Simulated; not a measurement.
Al

The calculation's input:

```
crystal:
  lattice:
    - [4.4916, 0.0, 0.0]
    - [-2.2458, 3.88984, 0.0]
    - [0.0, 0.0, 2.7226]
  atoms:
    - { symbol: Al, position: [0.33333, 0.66667, 0.0] }
    - { symbol: Al, position: [0.66667, 0.33333, 0.0] }
hamiltonian:
  xc: pbe0
  pseudopotentials: { kind: paw }
kpoints:
  mp_grid: { grid: [4, 4, 5] }
scf:
  occupations: { method: fermi_dirac, width: 0.05 }
output:
  forces: true
  stress: true
  eigenvalues: true
  write_density: true
  write_potential: true
  elf: true
  volumetric_format: npy
relax:
  f_tol: 0.01
  max_steps: 40
  cell: { stress_tol: 0.05 }
```

Below, planes, directions and counts refer to the conventional cell (a = 4.53 Å, b = 4.53 Å, c = 2.78 Å, α = 90.00°, β = 90.00°, γ = 120.00°).

The fields are those of the run's last geometry, not of the input's.

Space group P6/mmm; a generated structure, not necessarily the stable one.

Theory: Kohn-Sham DFT of a periodic cell, PBE0, built-in PAW.

In a PAW calculation such maps are meaningful between the atoms, not at the nuclei.

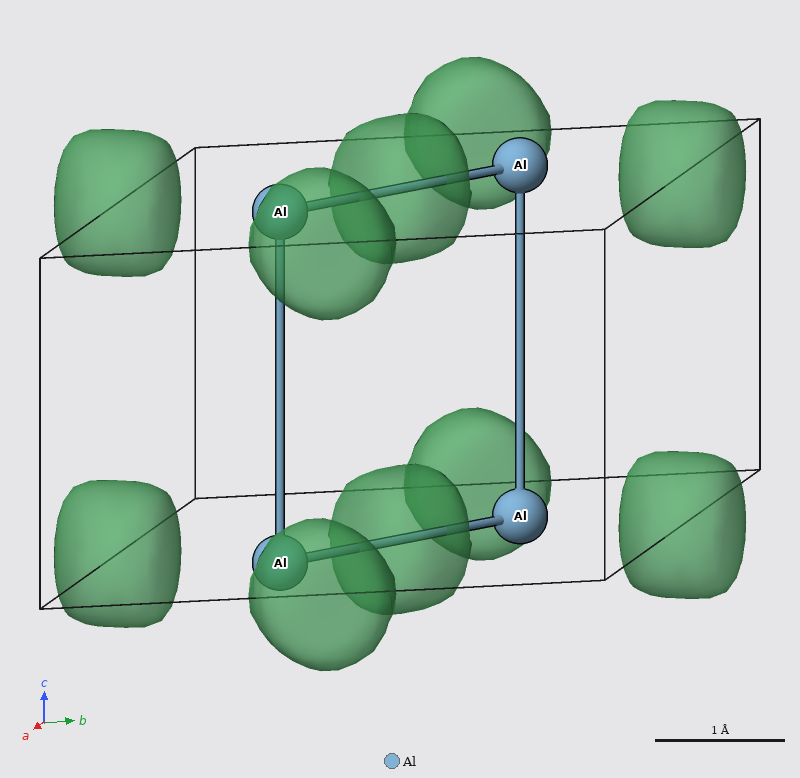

Figure 1. Isosurface of the electron localisation function at 0.85 (green), seen slightly off an axis. Only the valence region is drawn (cores and ρ < 0.01 e/Å³ removed). Sticks mark near contacts.

### Identify the bonds, lone pairs and shells in this picture.

At this value the surface marks out three regions between bonded Al–Al atoms, counted in one cell of 2 atoms. Regions shared between cells count once. Profiles from the grid: Al–Al (2.62 Å): the ELF peaks at about 0.95 between the atoms. Al–Al (2.78 Å): the ELF peaks at about 0.70 between the atoms.

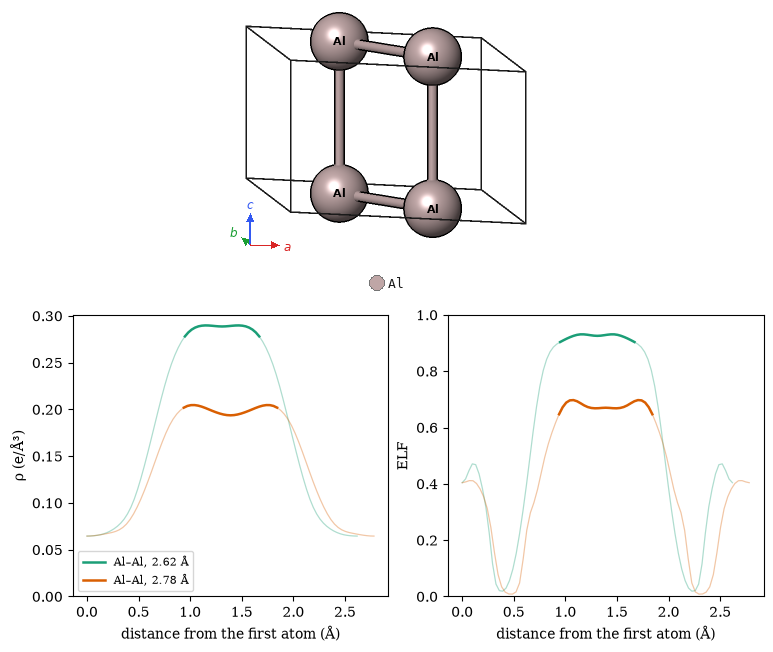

Figure 2. Valence electron density and electron localisation function along straight lines between neighbouring atoms. Thin, pale parts lie inside the atomic spheres. The structure is drawn too.

### Compare the contacts.

Al–Al (2.62 Å): the density is about 0.29 e/Å³ at the midpoint; the ELF peaks at about 0.95 between the atoms.
Al–Al (2.78 Å): ρ at the midpoint is about 0.19 e/Å³; the ELF peaks at about 0.70 between the atoms.

### Does the calculation give a band gap?

It has no gap at the Fermi level at this level of theory.

A run of the PBE0 cell relaxation behind this (2 atoms in its input) needed 19 s of wall time on 2 threads of Arm Neoverse V1, with a peak memory of 0.51 GiB. Command: `dft run input.yaml --threads 2 --pin off --max-ram 5632MiB --backend cpu --events-out ev --progress --plain --runs-dir out`. The host was shared, and the program was a development build.
